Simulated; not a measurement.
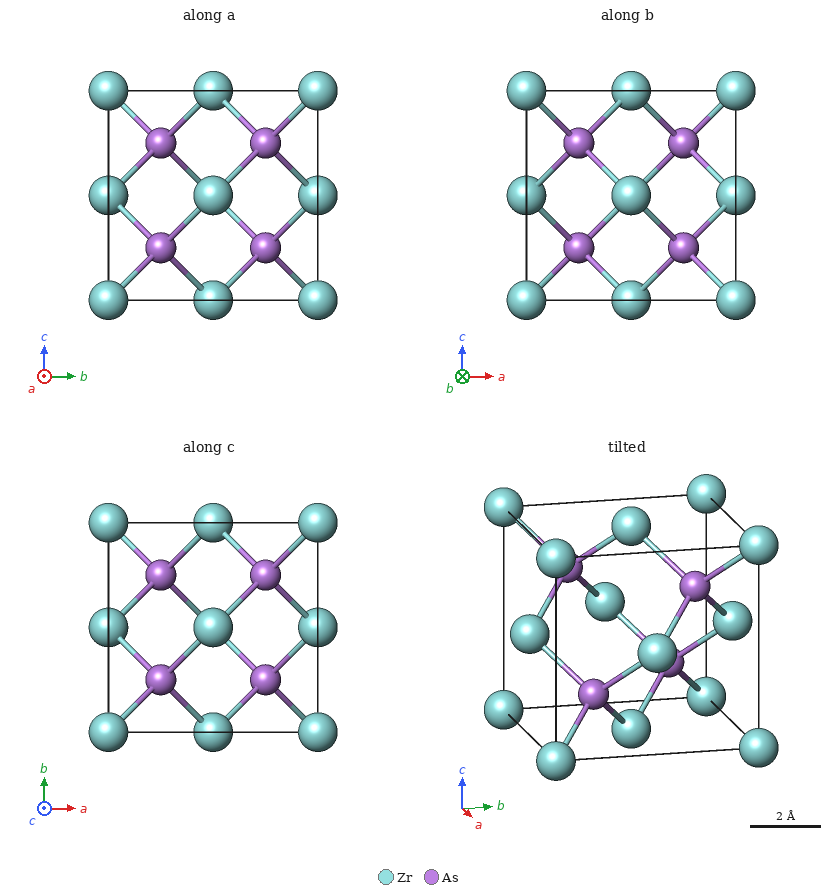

The figure gives a ball-and-stick picture of the atoms, viewed along the a axis, along the b axis, along the c axis and slightly off an axis. The wireframe shows the conventional unit cell.

Lattice parameters: a = 6.0583 Å, b = 6.0583 Å, c = 6.0583 Å, α = 90.000°, β = 90.000°, γ = 90.000°.

**Set out the cell and atoms as a CIF with its space group and independent sites.**

```cif
data_structure
_symmetry_space_group_name_H-M 'F -4 3 m'
_symmetry_Int_Tables_number 216
_cell_length_a 6.0583
_cell_length_b 6.0583
_cell_length_c 6.0583
_cell_angle_alpha 90.000
_cell_angle_beta 90.000
_cell_angle_gamma 90.000
_cell_volume 222.36
loop_
_atom_site_label
_atom_site_type_symbol
_atom_site_symmetry_multiplicity
_atom_site_Wyckoff_symbol
_atom_site_fract_x
_atom_site_fract_y
_atom_site_fract_z
_atom_site_occupancy
Zr1 Zr 4 a 0.0000 0.0000 0.0000 1
As1 As 4 d 0.2500 0.2500 0.7500 1
```

Origin of the cell: a structure type filled with these elements by a generator (whether the compound takes this form wasn't checked). Earlier steps of the study may have refined or changed the cell and positions. It went into a calculation with the program.

The r2SCAN single point behind this (2 atoms in its input) took 6.7 s of wall time on 2 threads of Arm Neoverse V2, with a peak memory of 0.51 GiB. Command: `dft run input.yaml --threads 2 --pin off --max-ram 2662MiB --backend cpu --events-out ev --progress --plain --runs-dir out`. The host was shared, and the program was a development build.
